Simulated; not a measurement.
System: Cr, space group Pm-3m (No. 221).

The given structure:
```xyz
2
Lattice="0.0000 2.3082 2.3082 2.3082 0.0000 2.3082 2.3082 2.3082 0.0000" Properties=species:S:1:pos:R:3 pbc="T T T"
Cr    0.0000    0.0000    0.0000
Cr    2.3082    2.3082    2.3082
```

One of the inputs:
```
crystal:
  lattice:
    - [0.0, 2.2770475054, 2.2770475054]
    - [2.2770475054, 0.0, 2.2770475054]
    - [2.2770475054, 2.2770475054, 0.0]
  atoms:
    - { symbol: Cr, position: [0.0, 0.0, 0.0], spin: 1.5 }
    - { symbol: Cr, position: [0.5, 0.5, 0.5], spin: -1.5 }
hamiltonian:
  xc: pbesol
  pseudopotentials:
    kind: paw
    paw:
      Cr: "pseudopotentials/Cr.paw"
basis:
  ecutwfc: 420
  fft_grid_basis: typed
kpoints:
  mp_grid: { grid: [13, 13, 13], shift: [0, 0, 0] }
magnetization:
  spin_polarized: true
scf:
  occupations: { method: fermi_dirac, width: 0.05 }
  lower_state_search: "off"
output:
  stress: true
```

Run as:
```bash
dft run input.yaml --threads 2 --pin off --max-ram 5120MiB --backend cpu --events-out ev --progress --plain --runs-dir out
```

Computed with an electronic-structure code: plane-wave DFT, scalar-relativistic PAW made under PBE with cores redone for the functional, no dispersion; the given relaxed cell is scaled uniformly, energy at zero smearing counts from the unscaled cell, pressure at the given Fermi-Dirac smearing is positive in compression. Level: PBEsol, spin-polarised.

- wave cutoff: 420 eV
- smearing width: 0.05 eV
- k mesh: 13×13×13

V(given) is 12.30 Å³/atom.

Predict the energy change per atom, pressure and largest site moment against V/V(given). The V/V(given) takes the values 0.88, 0.92, 0.96, 1.00, 1.04, 1.08, 1.12.

The energy change per atom is 139 meV at V/V(given) 0.88 and 78 meV at 1.12; the lowest computed point is at V/V(given) 1.00 (0 meV). The pressure falls from 34.13 GPa at V/V(given) 0.88 to −11.25 GPa at 1.12, and changes sign near 1.00. The largest site moment rises from 0.00 μB at V/V(given) 0.88 to 1.48 μB at 1.12; the moment is lost at 0.88, 0.92, 0.96, 1.00 and 1.04. The volume at zero pressure from a fit of the pressures is 12.3 Å³/atom. The bulk modulus from that fit is 202 GPa.

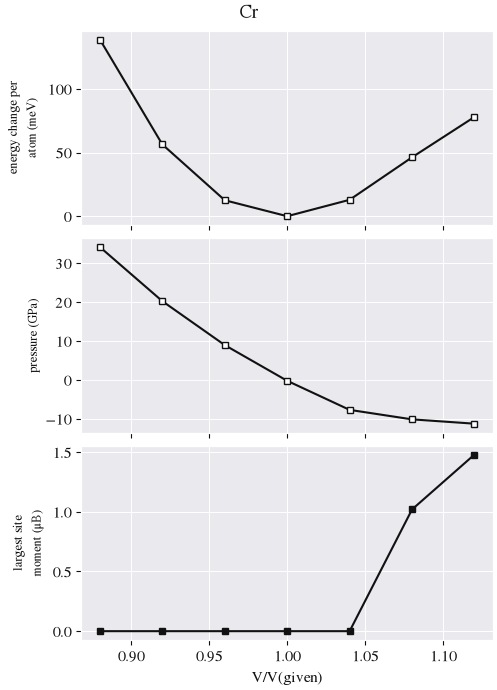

Note: search for a lower magnetic state is off.

Cost: 7 timed runs behind this (PBEsol equation of state; inputs of 2 atoms) needed 2.1 to 3.6 s of wall time each (median 2.7 s), on 2 threads of Arm Neoverse V2. The hosts were shared, so the times are rough. The program was a development build.
